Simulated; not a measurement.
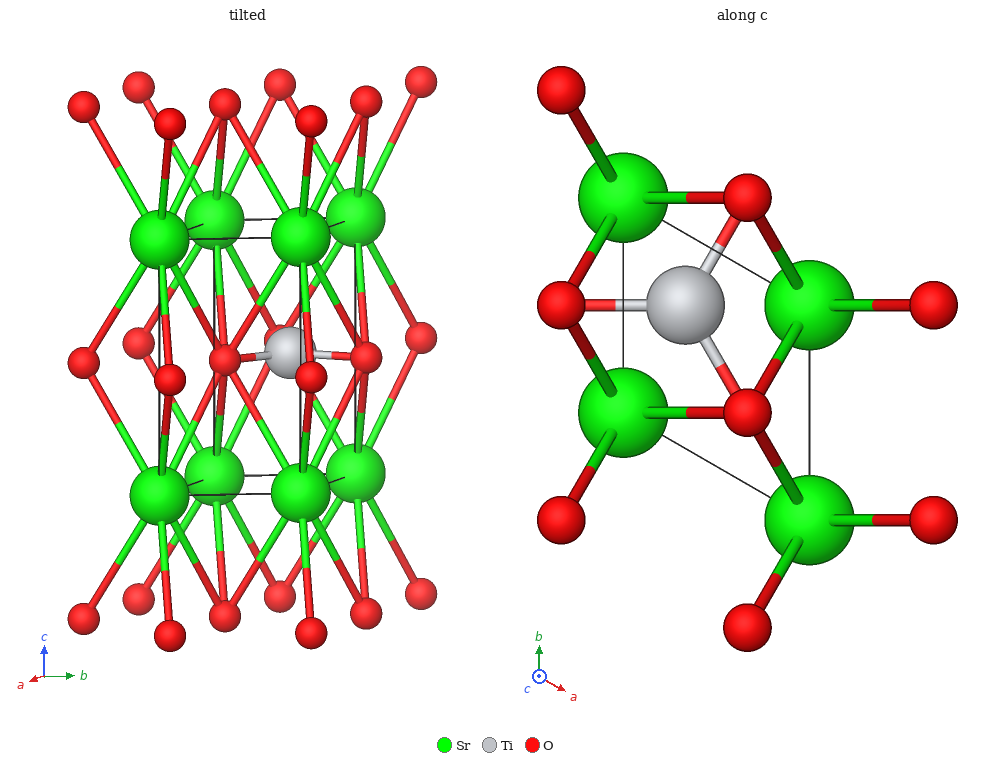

The crystal in a ball-and-stick representation, seen slightly off an axis and along the c axis. The parallelepiped is the conventional unit cell. A few atoms beyond the faces are included. Cell: a = 3.45 Å, b = 3.45 Å, c = 6.28 Å, α = 90.00°, β = 90.00°, γ = 120.00°.

The structure comes from a structure type filled with these elements by a generator (whether the compound takes this form wasn't checked). Earlier steps of the study may have refined or changed the cell and positions. It was the input of a calculation with the program.

### What structure is drawn here?

The structure is one of SrTiO. The lattice is primitive hexagonal and the space group P-6m2 (No. 187). Atoms per cell: 3 (1 Sr, 1 Ti, 1 O). About every Ti there are three O in a trigonal planar arrangement at about 2.0 Å. Around each O lie six Sr and three Ti (about 3.7 Å to Sr, 2.0 Å to Ti). Some metal-metal contacts may not be counted. With all bonds counted the structure is a three-dimensional framework. Leaving out the bonds to Sr, what remains is TiO layers parallel to (001).

Theory: DFT PBE, scalar-relativistic, plane waves, PAW. Numerical settings: a kinetic-energy cutoff of 420 eV, 18×18×8 k-mesh, Gaussian smearing of 0.1 eV, no spin polarisation.

### Is the electronic structure metallic or gapped?

No gap: in this calculation bands cross the Fermi level.

### Predict the Bader charges.

Sr +0.61 e; Ti +0.89 e; O -1.50 e.

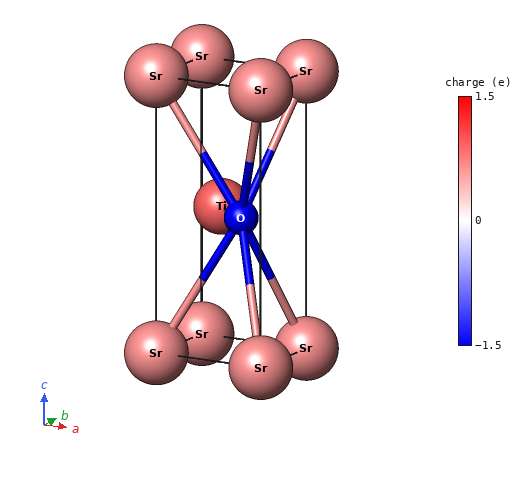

The atoms coloured by those charges. The run's cell of 3 atoms is drawn.

### Do the forces and the stress vanish for this geometry?

Yes. All forces vanish to within 0.01 eV/Å. The pressure is 0.0 GPa, close to zero.

The PBE single point behind this (3 atoms in its input) took 84 s (wall time) on one thread of Arm Neoverse V2, with a peak memory of 0.54 GiB. Command: `dft run input.yaml --threads 1 --pin off --max-ram 2560MiB --backend cpu --events-out ev --progress --plain --runs-dir out`. The host was shared with other jobs. The program was a development build.
